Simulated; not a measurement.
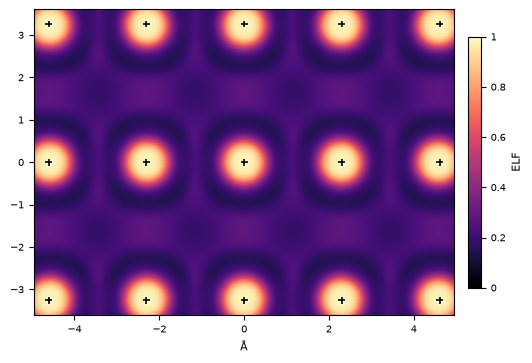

The ELF on a plane through atoms (crosses mark nuclei in the plane).

Theory: DFT, RPBE, plane waves (420 eV) with PAW, scalar-relativistic.

Candidates:
A. Sc, a = 6.66 Å, b = 6.66 Å, c = 6.66 Å, α = 90.00°, β = 90.00°, γ = 90.00°. Space group Fd-3m; set up as Sc, diamond; a generated structure, not necessarily the stable one; changed on purpose from its base cell (volume × 0.92).
B. Co, a = 2.31 Å, b = 2.31 Å, c = 2.31 Å, α = 90.00°, β = 90.00°, γ = 90.00°. Space group Pm-3m; set up as Co, simple cubic; a generated structure, not necessarily the stable one; a base cell at its own volume; computed without spin polarisation.

Which candidate gave the map?

Candidate B: Co on the (101) plane of the conventional cell, which holds Co. Co–Co (2.31 Å): the ELF is about 0.20 at the midpoint (no shared electron pair shows on this line).

Of two timed runs behind this (RPBE equation of state), the shorter needed 1.1 s of wall time and the longer 2.5 s, on 2 threads (processor not recorded). The program was a development build.
